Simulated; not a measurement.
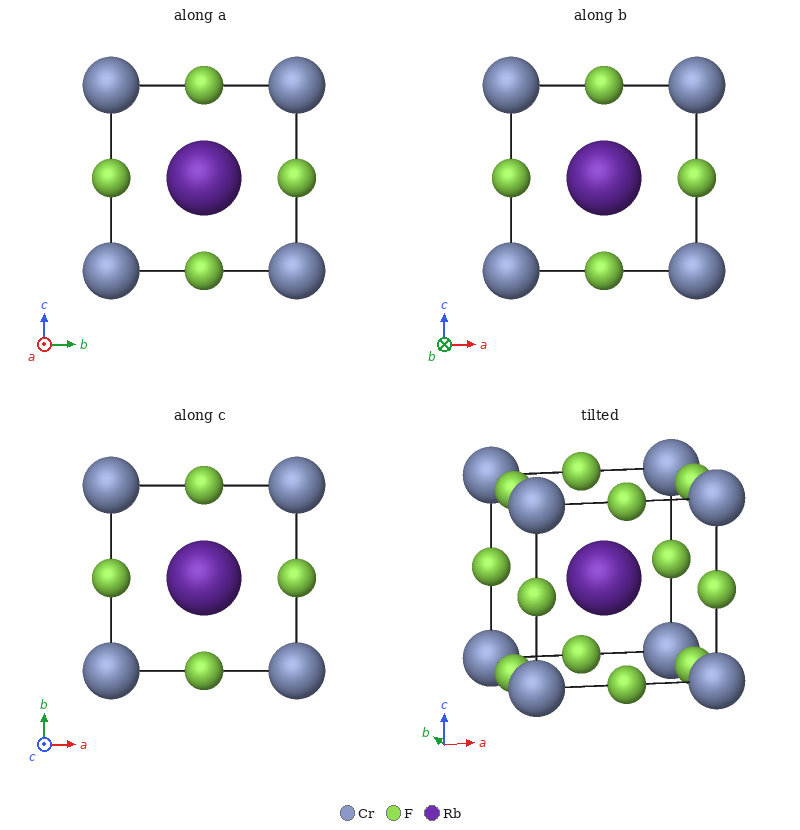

The crystal in a spheres-only representation, seen along the a axis, along the b axis, along the c axis and slightly off an axis. The lines enclose the conventional unit cell; boundary atoms appear with their images.

Lattice parameters: a = 4.2472 Å, b = 4.2472 Å, c = 4.2472 Å, α = 90.000°, β = 90.000°, γ = 90.000°.

> Give the structure in the form of a CIF with its space group and independent sites.

```cif
data_structure
_symmetry_space_group_name_H-M 'P m -3 m'
_symmetry_Int_Tables_number 221
_cell_length_a 4.2472
_cell_length_b 4.2472
_cell_length_c 4.2472
_cell_angle_alpha 90.000
_cell_angle_beta 90.000
_cell_angle_gamma 90.000
_cell_volume 76.62
loop_
_atom_site_label
_atom_site_type_symbol
_atom_site_symmetry_multiplicity
_atom_site_Wyckoff_symbol
_atom_site_fract_x
_atom_site_fract_y
_atom_site_fract_z
_atom_site_occupancy
Cr1 Cr 1 a 0.0000 0.0000 0.0000 1
F1 F 3 d 0.5000 0.0000 0.0000 1
Rb1 Rb 1 b 0.5000 0.5000 0.5000 1
```

It derives from a generated cell, made by putting these elements into a known structure type (the compound may or may not exist in this form). The geometry was optimised with DFT, PAW plane waves, PBE.

The run behind this (5 atoms in its input) needed 29 s of wall time on 2 threads of Arm Neoverse V2, with a peak memory of 0.4 GiB. Command: `dft run input.yaml --threads 2 --pin off --max-ram 4096MiB --backend cpu --events-out ev --progress --plain --runs-dir out`. The host was shared with other jobs. The program was a development build.
